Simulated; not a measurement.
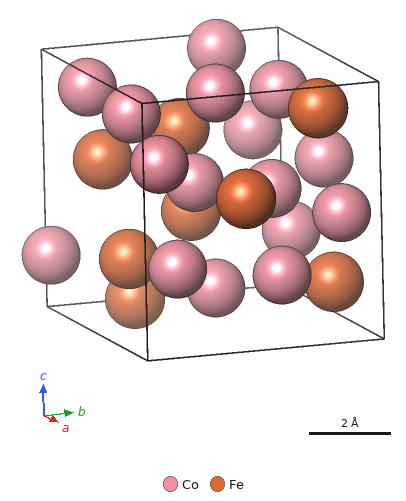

Starting frame of a dynamics run of an amorphous cell of composition FeCo$_{2}$ (24 atoms in the cell). Style: spheres-only. Shown: the simulation cell, slightly off an axis.

All numbers below come from an electronic-structure code, DFT PBE, scalar-relativistic, plane waves, PAW.

Input file:
```yaml
crystal:
  lattice:
    - [6.685024, 0.006599, -0.19647]
    - [0.006599, 6.29341, 0.020057]
    - [-0.19647, 0.020057, 6.445154]
  atoms:
    - { symbol: Co, position: [0.4545249708, 0.5173543488, 0.1206087319] }
    - { symbol: Co, position: [0.5505398837, 0.3966500495, 0.5608032511] }
    - { symbol: Co, position: [0.7496065182, 0.2340573524, 0.2802470414] }
    - { symbol: Co, position: [0.8581732071, 0.8857628108, 0.4670960395] }
    - { symbol: Co, position: [0.3401067685, 0.8889893031, 0.289795003] }
    - { symbol: Co, position: [0.5167559337, 0.775818973, 0.8834031257] }
    - { symbol: Co, position: [0.5753272891, 0.1267325732, 0.8555037485] }
    - { symbol: Co, position: [0.8789670998, 0.1126502531, 0.7247437118] }
    - { symbol: Co, position: [0.6192047449, 0.6946673576, 0.5269316819] }
    - { symbol: Co, position: [0.0148570431, 0.0099484906, 0.1985218861] }
    - { symbol: Co, position: [0.2537731847, 0.0786442161, 0.895769968] }
    - { symbol: Co, position: [0.1591855823, 0.6666399063, 0.9768251767] }
    - { symbol: Co, position: [0.7121329017, 0.4258801839, 0.9401682406] }
    - { symbol: Co, position: [0.4479407463, 0.9887858586, 0.5836469541] }
    - { symbol: Co, position: [0.862892966, 0.6268726834, 0.2476306975] }
    - { symbol: Co, position: [0.146693828, 0.817526361, 0.6445798729] }
    - { symbol: Fe, position: [0.6722998828, 0.9240298643, 0.1559295419] }
    - { symbol: Fe, position: [0.3220071362, 0.4352075465, 0.7206492766] }
    - { symbol: Fe, position: [0.9409805899, 0.4492823231, 0.5751983599] }
    - { symbol: Fe, position: [0.0410923163, 0.3486650405, 0.0058346306] }
    - { symbol: Fe, position: [0.1631268404, 0.1753085874, 0.588073598] }
    - { symbol: Fe, position: [0.2085319805, 0.5232291014, 0.3681930303] }
    - { symbol: Fe, position: [0.8550612809, 0.7977907592, 0.8795260384] }
    - { symbol: Fe, position: [0.304172677, 0.21669664, 0.2273402541] }
  symmetry: { detect: false }
basis:
  ecutwfc: 420
  xc_grid: 1
kpoints:
  mp_grid: { grid: [1, 1, 1], shift: [0.25, 0.25, 0.25] }
hamiltonian:
  xc: pbe
scf:
  occupations: { method: fermi_dirac, width: 0.2223 }
  lower_state_search: "off"
  convergence: { dr2_threshold: 1.0e-05 }
output:
  forces: true
  stress: true
md:
  timestep: 3.0
  n_steps: 24
  ensemble: nvt_langevin
  friction: 0.005
  temperature: 2580.0
  initial_velocities: maxwell_boltzmann
  seed: 89961
```

Command:
```bash
dft run input.yaml --threads 2 --pin off --max-ram 5120MiB --backend cpu --events-out ev --progress --plain --runs-dir out
```

> What does the trajectory do?

Over the second half the temperature averages 2323 K (spread ±200 K). The potential energy still changes at the end, so equilibrium isn't shown. The potential energy in the second half lies on average 21.0 meV per atom below the first frame. The mean pressure there is 9.9 GPa. In the second half of the run the atoms are, in the root-mean-square, this far from where they began (common drift taken out): Co 0.52 Å, Fe 0.43 Å. The run lasts only 72 fs, too short to tell vibration from diffusion.

Along the run (each row but the first and the last is the mean over the interval that it begins):

```csv
time (fs),potential energy (meV/atom),T (K),p (GPa)
0.0,0.0,2472,10.7
9.0,-34.5,2828,9.9
18.0,-60.6,3101,9.3
27.0,-74.6,2806,8.5
36.0,-64.0,2562,8.5
45.0,-30.7,2459,9.6
54.0,-4.2,2251,10.4
63.0,6.2,2098,10.7
72.0,5.1,2087,10.7
```

The paths of the atoms:

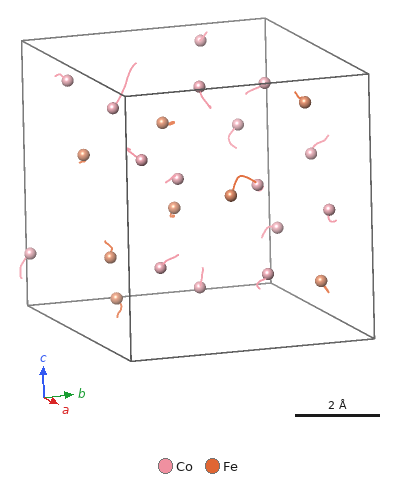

Limits of the set-up: the k-point mesh may be coarse for a cell with partly filled bands; the periodic images lie only 6.3 Å apart, so the values are limited by the cell's size.

The PBE dynamics run behind this (24 atoms in its input) needed 6.8 min (wall time) on 2 threads of AMD EPYC (Zen 3), with a peak memory of 0.74 GiB. The host was shared with other jobs. The program was a development build.
